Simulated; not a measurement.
## Single-point calculation, with input and output: B₃₂N₃₂

- system: B₃₂N₃₂ (F-43m, 64 atoms in the cell)
- method: DFT, PBEsol, PAW, plane waves

The structure was built on a prototype by a generator.

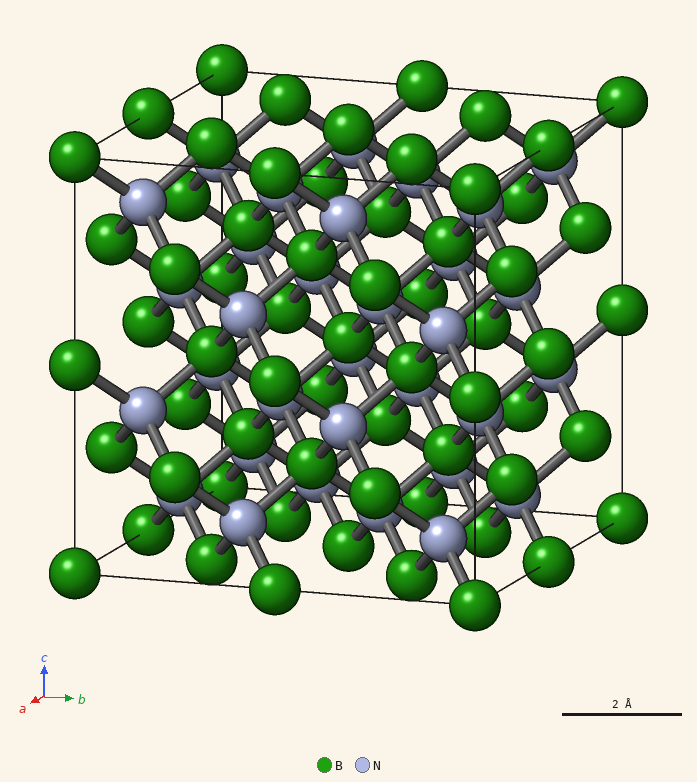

Figure 1. The structure (ball-and-stick view of the cell of the calculation, seen slightly off an axis).

## Input
```yaml
crystal:
  lattice:
    - [7.211591, 0.000000, 0.000000]
    - [0.000000, 7.211591, 0.000000]
    - [0.000000, 0.000000, 7.211591]
  atoms:
    - { symbol: B, position: [0.000000, 0.000000, 0.000000] }
    - { symbol: B, position: [0.000000, 0.000000, 0.500000] }
    - { symbol: B, position: [0.000000, 0.500000, 0.000000] }
    - { symbol: B, position: [0.000000, 0.500000, 0.500000] }
    - { symbol: B, position: [0.500000, 0.000000, 0.000000] }
    - { symbol: B, position: [0.500000, 0.000000, 0.500000] }
    - { symbol: B, position: [0.500000, 0.500000, 0.000000] }
    - { symbol: B, position: [0.500000, 0.500000, 0.500000] }
    - { symbol: B, position: [0.250000, 0.250000, 0.000000] }
    - { symbol: B, position: [0.250000, 0.250000, 0.500000] }
    - { symbol: B, position: [0.250000, 0.750000, 0.000000] }
    - { symbol: B, position: [0.250000, 0.750000, 0.500000] }
    - { symbol: B, position: [0.750000, 0.250000, 0.000000] }
    - { symbol: B, position: [0.750000, 0.250000, 0.500000] }
    - { symbol: B, position: [0.750000, 0.750000, 0.000000] }
    - { symbol: B, position: [0.750000, 0.750000, 0.500000] }
    - { symbol: B, position: [0.250000, 0.000000, 0.250000] }
    - { symbol: B, position: [0.250000, 0.000000, 0.750000] }
    - { symbol: B, position: [0.250000, 0.500000, 0.250000] }
    - { symbol: B, position: [0.250000, 0.500000, 0.750000] }
    - { symbol: B, position: [0.750000, 0.000000, 0.250000] }
    - { symbol: B, position: [0.750000, 0.000000, 0.750000] }
    - { symbol: B, position: [0.750000, 0.500000, 0.250000] }
    - { symbol: B, position: [0.750000, 0.500000, 0.750000] }
    - { symbol: B, position: [0.000000, 0.250000, 0.250000] }
    - { symbol: B, position: [0.000000, 0.250000, 0.750000] }
    - { symbol: B, position: [0.000000, 0.750000, 0.250000] }
    - { symbol: B, position: [0.000000, 0.750000, 0.750000] }
    - { symbol: B, position: [0.500000, 0.250000, 0.250000] }
    - { symbol: B, position: [0.500000, 0.250000, 0.750000] }
    - { symbol: B, position: [0.500000, 0.750000, 0.250000] }
    - { symbol: B, position: [0.500000, 0.750000, 0.750000] }
    - { symbol: N, position: [0.125000, 0.125000, 0.125000] }
    - { symbol: N, position: [0.125000, 0.125000, 0.625000] }
    - { symbol: N, position: [0.125000, 0.625000, 0.125000] }
    - { symbol: N, position: [0.125000, 0.625000, 0.625000] }
    - { symbol: N, position: [0.625000, 0.125000, 0.125000] }
    - { symbol: N, position: [0.625000, 0.125000, 0.625000] }
    - { symbol: N, position: [0.625000, 0.625000, 0.125000] }
    - { symbol: N, position: [0.625000, 0.625000, 0.625000] }
    - { symbol: N, position: [0.375000, 0.375000, 0.125000] }
    - { symbol: N, position: [0.375000, 0.375000, 0.625000] }
    - { symbol: N, position: [0.375000, 0.875000, 0.125000] }
    - { symbol: N, position: [0.375000, 0.875000, 0.625000] }
    - { symbol: N, position: [0.875000, 0.375000, 0.125000] }
    - { symbol: N, position: [0.875000, 0.375000, 0.625000] }
    - { symbol: N, position: [0.875000, 0.875000, 0.125000] }
    - { symbol: N, position: [0.875000, 0.875000, 0.625000] }
    - { symbol: N, position: [0.375000, 0.125000, 0.375000] }
    - { symbol: N, position: [0.375000, 0.125000, 0.875000] }
    - { symbol: N, position: [0.375000, 0.625000, 0.375000] }
    - { symbol: N, position: [0.375000, 0.625000, 0.875000] }
    - { symbol: N, position: [0.875000, 0.125000, 0.375000] }
    - { symbol: N, position: [0.875000, 0.125000, 0.875000] }
    - { symbol: N, position: [0.875000, 0.625000, 0.375000] }
    - { symbol: N, position: [0.875000, 0.625000, 0.875000] }
    - { symbol: N, position: [0.125000, 0.375000, 0.375000] }
    - { symbol: N, position: [0.125000, 0.375000, 0.875000] }
    - { symbol: N, position: [0.125000, 0.875000, 0.375000] }
    - { symbol: N, position: [0.125000, 0.875000, 0.875000] }
    - { symbol: N, position: [0.625000, 0.375000, 0.375000] }
    - { symbol: N, position: [0.625000, 0.375000, 0.875000] }
    - { symbol: N, position: [0.625000, 0.875000, 0.375000] }
    - { symbol: N, position: [0.625000, 0.875000, 0.875000] }
kpoints:
  mp_grid: { grid: [1, 1, 1] }
hamiltonian:
  xc: pbesol
scf:
  occupations: { method: fermi_dirac, width: 0.01 }
output:
  forces: true
  eigenvalues: true
  stress: true
  populations: true
  eigenstates: { kpoints: [[0, 0, 0]], e_range: [-6.0, 6.0], localisation: true }
```

Run on 8 CPU threads, shared host.

## Log
```
Pseudopotentials: kind: paw
Functional definition: PBEsol
  exchange = pbesol_x
  correlation = pbesol_c
Crystal: 64 atoms, lattice volume = 375.054 Å³
Basis set: ecut = 420 eV, 7249 PW (Γ), exchange–correlation on 100×100×100 points (8 copies of the dense FFT grid, shifted against one another)
Bands: 192, of which v1, the nominal top of the filled ones, is band 128 counted from 1 (127 counted from 0)
Symmetry: 768 space group operations
Space group: F-43m (ITA 216), of the structure as read, at distance tolerance 7.2e-5 Å
k-points: 1
Non-local potential: B, projectors of the file, l = 0: 2, l = 1: 2, l = 2: 1
Non-local potential: N, projectors of the file, l = 0: 2, l = 1: 2, l = 2: 1
PAW form: soft (Blöchl's): semilocal exchange-correlation on the pseudo side does not see the compensation charge
PAW frozen core: B, regenerated for the run's functional, and the local potential with it (the file was generated under x = pbe(κ = 0.804, μ = 0.2195149727645171), c = pbe(β = 0.06672455060314922))
PAW frozen core: N, regenerated for the run's functional, and the local potential with it (the file was generated under x = pbe(κ = 0.804, μ = 0.2195149727645171), c = pbe(β = 0.06672455060314922))
PAW one-centre angular grid: B, 110 points (default); XC on 64 Gauss nodes
PAW one-centre angular grid: N, 110 points (default); XC on 64 Gauss nodes
Initial density: superposition of atomic densities (neutral atoms: chi_scale 0, normalization atom), corrected by the library's trained network
Initial wavefunctions: pseudopotential atomic-orbital guess
Functional: x = pbesol(κ = 0.804, μ = 0.12345679012345678), c = pbesol(β = 0.046)
SCF iter   1: F=—  HF=-17080.032509 eV  |F-HF|=—  |Δ(HF+E_count)|=         —  Δρ=5.47e-3  dr2=7.72e-2  ethr=1.77e-3  ⟨swp⟩=6.0  Hψ=756  notcnv=0  defer=43
preconditioner: auto → Resta (q_TF=auto, 2.560 Å⁻¹)  ε∞=4.0  [insulator: Δε(μ)=4.216 eV  Ē_g=17.753 eV  σ=0.010 eV  W_gap=1.00  n_scr=92 (ndim 8)  ℏωp=30.7 eV  f_vac=0.000  D(μ)=0.00/eV (n_scr^D=0)  ε∞_Penn≈4.0]
SCF iter   2: F=—  HF=-17080.012524 eV  |F-HF|=—  |Δ(HF+E_count)|=   2.00e-2  Δρ=1.85e-3  dr2=9.54e-3  ethr=3.02e-5  ⟨swp⟩=2.0  Hψ=301  notcnv=0  defer=55
SCF iter   3: F=—  HF=-17080.010317 eV  |F-HF|=—  |Δ(HF+E_count)|=   2.21e-3  Δρ=6.54e-4  dr2=1.33e-3  ethr=3.73e-6  ⟨swp⟩=3.0  Hψ=263  notcnv=0  defer=55
SCF iter   4: F=—  HF=-17080.009923 eV  |F-HF|=—  |Δ(HF+E_count)|=   3.94e-4  Δρ=6.77e-5  dr2=6.13e-6  ethr=5.18e-7  ⟨swp⟩=3.0  Hψ=302  notcnv=0  defer=55
SCF iter   5: F=—  HF=-17080.009582 eV  |F-HF|=—  |Δ(HF+E_count)|=   3.41e-4  Δρ=6.94e-6  dr2=1.36e-7  ethr=2.39e-9  ⟨swp⟩=2.0  Hψ=218  notcnv=0  defer=55
SCF iter   6: F=-17080.009582 eV  HF=-17080.009582 eV  |F-HF|=1.76e-9  |Δ(HF+E_count)|=   1.05e-7  Δρ=8.40e-7  dr2=1.08e-9  ethr=3.91e-11  ⟨swp⟩=18.0  Hψ=1029  notcnv=0
SCF 1 converged in 6 iterations: F = -17080.009582 eV  dr2 = 1.08e-9
  greatest PAW one-centre occupation: 0.783 electrons in one spin orbital (limit 2), on the N atom at site 63 (counted from 0), in its partial waves of l = 0
```

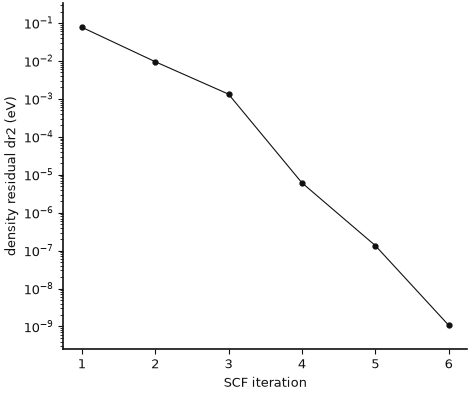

Figure 2. Convergence of the self-consistent field: density residual dr2 against the SCF iteration. The residual falls at every step.

```
NSCF: frozen V_eff on 1 k-points
SCF converged after 6 iterations
Free energy (F): -17080.009582 eV
Harris-Foulkes:  -17080.009582 eV  (|F-HF|=1.76e-9)
Internal energy: -17080.009582 eV  (E = F + TS)
E sigma→0 (E₀):  -17080.009582 eV
Fermi energy:    13.432281 eV
--- Per-component energies (eV) ---
  E_band       = 861.113934
  E_kinetic    = 5945.662105
  E_local      = -5569.851180  (includes V_loc(G=0)·N_el)
  E_nonlocal   = 1814.399925
  E_hartree    = 1551.210666
  E_xc         = -2968.767440
  E_vxc        = -3706.359737  (∫ρ·V_xc dr)
  E_paw        = -6356.452912  (= ΣΔE_a)
  E_vpaw       = -725.160719  (= ΣTr[D̂ρ^β])
  E_aug_tail   = 0.003237  (compensation charges beyond the density's cutoff)
  E_ewald      = -11497.583895
  E_core_change = 1.369912  (= ΣΔE_core)
  E_smearing   = -0.000000  (= −TS)
  E_closure    = -0.000000  (closes the sum)
  Σ components = -17080.009582   (vs F -17080.009582, Δ=0.00e0)
--- Forces (eV/Å), atoms counted from 1 ---
  atom   1  B     -0.00000000     0.00000000    -0.00000000
  atom   2  B     -0.00000000    -0.00000000    -0.00000000
  atom   3  B     -0.00000000     0.00000000    -0.00000000
  atom   4  B     -0.00000000    -0.00000000    -0.00000000
  atom   5  B     -0.00000000     0.00000000    -0.00000000
  atom   6  B     -0.00000000     0.00000000    -0.00000000
  atom   7  B     -0.00000000     0.00000000     0.00000000
  atom   8  B     -0.00000000    -0.00000000    -0.00000000
  atom   9  B     -0.00000000    -0.00000000     0.00000000
  atom  10  B     -0.00000000    -0.00000000    -0.00000000
  atom  11  B     -0.00000000    -0.00000000     0.00000000
  atom  12  B     -0.00000000    -0.00000000     0.00000000
  atom  13  B     -0.00000000    -0.00000000     0.00000000
  atom  14  B     -0.00000000    -0.00000000    -0.00000000
  atom  15  B     -0.00000000     0.00000000     0.00000000
  atom  16  B     -0.00000000     0.00000000     0.00000000
  atom  17  B     -0.00000000    -0.00000000    -0.00000000
  atom  18  B     -0.00000000    -0.00000000     0.00000000
  atom  19  B     -0.00000000    -0.00000000     0.00000000
  atom  20  B     -0.00000000    -0.00000000     0.00000000
  atom  21  B     -0.00000000    -0.00000000    -0.00000000
  atom  22  B     -0.00000000    -0.00000000    -0.00000000
  atom  23  B     -0.00000000    -0.00000000    -0.00000000
  atom  24  B     -0.00000000     0.00000000    -0.00000000
  atom  25  B     -0.00000000    -0.00000000     0.00000000
  atom  26  B     -0.00000000     0.00000000    -0.00000000
  atom  27  B     -0.00000000    -0.00000000     0.00000000
  atom  28  B     -0.00000000    -0.00000000     0.00000000
  atom  29  B     -0.00000000     0.00000000    -0.00000000
  atom  30  B     -0.00000000    -0.00000000    -0.00000000
  atom  31  B     -0.00000000    -0.00000000    -0.00000000
  atom  32  B     -0.00000000     0.00000000     0.00000000
  atom  33  N     -0.00000000     0.00000000     0.00000000
  atom  34  N     -0.00000000     0.00000000    -0.00000000
  atom  35  N     -0.00000000    -0.00000000    -0.00000000
  atom  36  N     -0.00000000    -0.00000000    -0.00000000
  atom  37  N      0.00000000    -0.00000000    -0.00000000
  atom  38  N      0.00000000     0.00000000    -0.00000000
  atom  39  N      0.00000000    -0.00000000     0.00000000
  atom  40  N      0.00000000    -0.00000000     0.00000000
  atom  41  N      0.00000000    -0.00000000    -0.00000000
  atom  42  N      0.00000000    -0.00000000    -0.00000000
  atom  43  N      0.00000000    -0.00000000    -0.00000000
  atom  44  N      0.00000000    -0.00000000     0.00000000
  atom  45  N      0.00000000     0.00000000    -0.00000000
  atom  46  N      0.00000000     0.00000000     0.00000000
  atom  47  N      0.00000000    -0.00000000     0.00000000
  atom  48  N      0.00000000    -0.00000000     0.00000000
  atom  49  N      0.00000000    -0.00000000     0.00000000
  atom  50  N      0.00000000    -0.00000000     0.00000000
  atom  51  N      0.00000000    -0.00000000     0.00000000
  atom  52  N      0.00000000    -0.00000000     0.00000000
  atom  53  N      0.00000000     0.00000000     0.00000000
  atom  54  N     -0.00000000     0.00000000     0.00000000
  atom  55  N     -0.00000000    -0.00000000     0.00000000
  atom  56  N      0.00000000    -0.00000000     0.00000000
  atom  57  N     -0.00000000    -0.00000000    -0.00000000
  atom  58  N     -0.00000000    -0.00000000    -0.00000000
  atom  59  N     -0.00000000     0.00000000     0.00000000
  atom  60  N      0.00000000    -0.00000000    -0.00000000
  atom  61  N      0.00000000     0.00000000    -0.00000000
  atom  62  N     -0.00000000    -0.00000000     0.00000000
  atom  63  N      0.00000000    -0.00000000    -0.00000000
  atom  64  N      0.00000000    -0.00000000     0.00000000
  max |Σ_I F_I| component: 1.07e-22 eV/Å
--- Stress (GPa, compression-positive) ---
        1.101236       0.000000      -0.000000
       -0.000000       1.101236      -0.000000
       -0.000000      -0.000000       1.101236
  P = ⅓ Tr σ = 1.1012 GPa (11.012 kbar)
--- Band table (eV) ---
  k-point 0: bands = ["-9.0578", "-7.0663", "-7.0663", "-7.0663", "-7.0663", "-7.0663", "-7.0663", "-5.3329", "-5.3329", "-5.3329", "-5.3329", "-5.3329", "-5.3329", "-5.3329", "-5.3329", "-5.3329", "-5.3329", "-5.3329", "-5.3329", "-4.7421", "-4.7421", "-4.7421", "-4.7421", "-3.3517", "-3.3517", "-3.3517", "-3.0208", "-3.0208", "-3.0208", "-3.0208", "-3.0208", "-3.0208", "0.4281", "0.4281", "0.4281", "0.4281", "2.2642", "2.2642", "2.2642", "3.6180",
      "3.6180", "3.6180", "3.6180", "3.6180", "3.6180", "3.6180", "3.6180", "3.6180", "3.6180", "3.6180", "3.6180", "3.6489", "3.6489", "3.6489", "3.6489", "3.6489", "3.6489", "4.1789", "4.1789", "4.1789", "4.1789", "4.1789", "4.1789", "4.6426", "4.6426", "4.6426", "4.6426", "4.6426", "4.6426", "5.6138", "5.6138", "5.6138", "5.6138", "5.6138", "5.6138", "5.6138", "5.6138", "5.6138", "5.6138", "5.6138",
      "5.6138", "6.3097", "6.3097", "6.3097", "6.3097", "6.3097", "6.3097", "7.3003", "7.3003", "7.3003", "7.3003", "7.3003", "7.3003", "8.2307", "8.2307", "8.2307", "8.2307", "8.2307", "8.2307", "8.2307", "8.2307", "8.2307", "8.2307", "8.2307", "8.2307", "9.1728", "9.1728", "9.1728", "9.1728", "9.1728", "9.1728", "9.1728", "9.1728", "9.1728", "9.1728", "9.1728", "9.1728", "9.3300", "9.3300", "9.3300",
      "9.3300", "9.3300", "9.3300", "9.3300", "9.3300", "11.3010", "11.3010", "11.3010", "15.5636", "15.5636", "15.5636", "17.9788", "17.9788", "17.9788", "17.9788", "17.9788", "17.9788", "20.0691", "20.0691", "20.0691", "20.4092", "20.4092", "20.4092", "20.7589", "20.7589", "20.7589", "20.7589", "20.7589", "20.7589", "20.9149", "20.9149", "20.9149", "20.9149", "20.9149", "20.9149", "20.9149", "20.9149", "20.9149", "20.9149", "20.9149",
      "20.9149", "21.4581", "21.4581", "21.4581", "21.4581", "21.6512", "21.9427", "21.9427", "21.9427", "21.9427", "21.9427", "21.9427", "21.9427", "21.9427", "22.7714", "22.7714", "22.7714", "22.7714", "22.7714", "22.7714", "23.4481", "23.4481", "23.4481", "23.4481", "23.4481", "23.4481", "23.4481", "23.4481", "23.4481", "23.4481", "23.4481", "23.4481"]
--- Löwdin populations: 64 sites ---
  site symbol       q [e]
     0      B      2.7009
     1      B      2.7009
     2      B      2.7009
     3      B      2.7009
     4      B      2.7009
     5      B      2.7009
     6      B      2.7009
     7      B      2.7009
     8      B      2.7009
     9      B      2.7009
    10      B      2.7009
    11      B      2.7009
    12      B      2.7009
    13      B      2.7009
    14      B      2.7009
    15      B      2.7009
    16      B      2.7009
    17      B      2.7009
    18      B      2.7009
    19      B      2.7009
    20      B      2.7009
    21      B      2.7009
    22      B      2.7009
    23      B      2.7009
    24      B      2.7009
    25      B      2.7009
    26      B      2.7009
    27      B      2.7009
    28      B      2.7009
    29      B      2.7009
    30      B      2.7009
    31      B      2.7009
    32      N      5.2728
    33      N      5.2728
    34      N      5.2728
    35      N      5.2728
    36      N      5.2728
    37      N      5.2728
    38      N      5.2728
    39      N      5.2728
    40      N      5.2728
    41      N      5.2728
    42      N      5.2728
    43      N      5.2728
    44      N      5.2728
    45      N      5.2728
    46      N      5.2728
    47      N      5.2728
    48      N      5.2728
    49      N      5.2728
    50      N      5.2728
    51      N      5.2728
    52      N      5.2728
    53      N      5.2728
    54      N      5.2728
    55      N      5.2728
    56      N      5.2728
    57      N      5.2728
    58      N      5.2728
    59      N      5.2728
    60      N      5.2728
    61      N      5.2728
    62      N      5.2728
    63      N      5.2728
  spilling = 0.003292 (of n_electrons = 256.000000)
```

## Summary

- outcome: converged
- space group (tolerance 0.01 Å): F-43m (216)
- electrons treated: 256
- free energy: −17080.0096 eV
- Fermi energy: 13.432 eV
- pressure: 1.10 GPa
- largest force (length of the vector): under 0.001 eV/Å
- wall time: 2.2 s (CPU time 3 s)
- peak memory: 1.8 GiB

## Notes

The k-point mesh may be coarse for a cell of this size, so the results may not be converged.
